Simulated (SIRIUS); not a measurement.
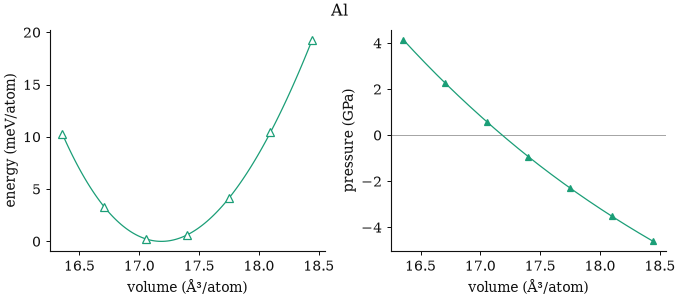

The picture above shows the energy and pressure against volume for Al, space group Immm (No. 71).

Structure:
```
Al
1.0
    -1.40194    2.77914    4.46601
     1.40194   -2.77914    4.46601
     1.40194    2.77914   -4.46601
Al
4
Direct
  0.74266 0.00000 0.74266
  0.25734 0.00000 0.25734
  0.22485 0.72485 0.50000
  0.77515 0.27515 0.50000
```

Method: plane-wave DFT, no spin polarisation; energies at scaled volumes of the given cell, shape and fractions fixed, counted from the fit's minimum, third-order Birch-Murnaghan fit (SIRIUS 7.10.0). Level: PBEsol.

```
       setting                       value
        k mesh                       5×5×5
   occupations                 Fermi–Dirac
smearing width                     0.05 eV
    potentials  dojo sr pbe 0.4.1 standard
   wave cutoff                    557.3 eV
density cutoff                     2229 eV
```

Q: What equilibrium volume and bulk modulus follow from the curve?

A: A third-order Birch–Murnaghan fit gives V0 = 17.18 Å³/atom, B0 = 75.7 GPa and B′ = 4.2.

Q: What does the pressure do across the range?

A: It falls from 4.14 GPa at volume 16.36 Å³/atom to −4.61 GPa at 18.44 Å³/atom, and changes sign near 17.19 Å³/atom.

Keep in mind: coarse k mesh; shape and atomic fractions are frozen while scaling, which makes layered, chain and framework solids too stiff.

Timing: the SIRIUS run behind this (4 atoms in its input) took 3.1 min on one thread of Arm Neoverse V2. The host was shared, so the time is rough.
